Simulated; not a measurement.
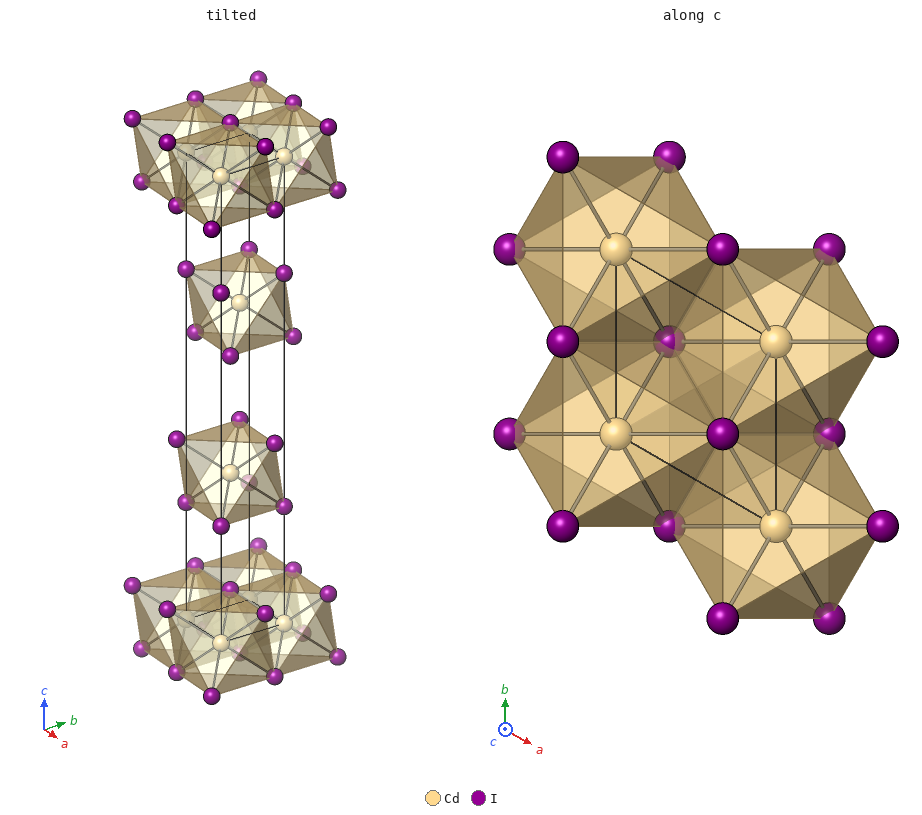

Structure drawing (polyhedral), viewed slightly off an axis and along the c axis. Atoms at the boundary of the conventional unit cell (the box) are drawn once for each face, edge or corner they touch. Some atoms of the next cells are drawn as well.

CdI2, cadmium chloride (CdCl₂) type, space group R-3m (No. 166), a = 4.251 Å, b = 4.251 Å, c = 20.679 Å, α = 90.00°, β = 90.00°, γ = 120.00°. Starting structure: a structure type filled with these elements by a generator (whether the compound takes this form wasn't checked). Earlier steps of the study may have refined or changed the cell and positions. It went into a calculation with the program.

This one geometry was computed with an electronic-structure code (DFT, plane waves, PAW) at four levels of theory: PBE, LDA, PBE with spin-orbit coupling and r2SCAN.

> Which level gives the highest pressure at this volume, and what does that say about its equilibrium volume?

Highest: PBE (1.6 GPa) and PBE with spin-orbit coupling (1.7 GPa), which points to the largest equilibrium volume. Lowest, with the smallest volume: LDA (-2.0 GPa). Levels within 0.5 GPa of each other can't be told apart.

> How does the band gap change with the level of theory?

PBE with spin-orbit coupling: a gap of 1.78 eV, indirect; LDA: a gap of 1.87 eV, indirect; PBE: a gap of 2.07 eV, indirect; r2SCAN: a gap of 2.50 eV, indirect.

> Collect the results in a table.

| level | cutoff (eV) | k-mesh of the run's cell | gap (eV) | pressure (GPa) |
| --- | --- | --- | --- | --- |
| PBE | 420 | 8×8×8 | 2.07 | 1.6 |
| LDA | 420 | 8×8×8 | 1.87 | -2.0 |
| PBE with spin-orbit coupling | 420 | 8×8×8 | 1.78 | 1.7 |
| r2SCAN | 500 | 8×8×8 | 2.50 | 0.8 |

Gaps are taken on the k-mesh, the band path or extra points of each run.

Run times: 4 timed runs behind this (inputs of 3 atoms) took 7.2 to 63 s of wall time each, on 2 threads of Intel Xeon at 2.7 GHz. For example: LDA single point, 7.2 s; PBE band structure, 11 s; r2SCAN single point, 15 s. Launch command: `dft run input.yaml --threads 2 --pin off --max-ram 2211MiB --backend cpu --events-out ev --progress --plain --runs-dir out`. Each time covers all that its run computed. The hosts were shared, so the times are rough. The program was a development build.
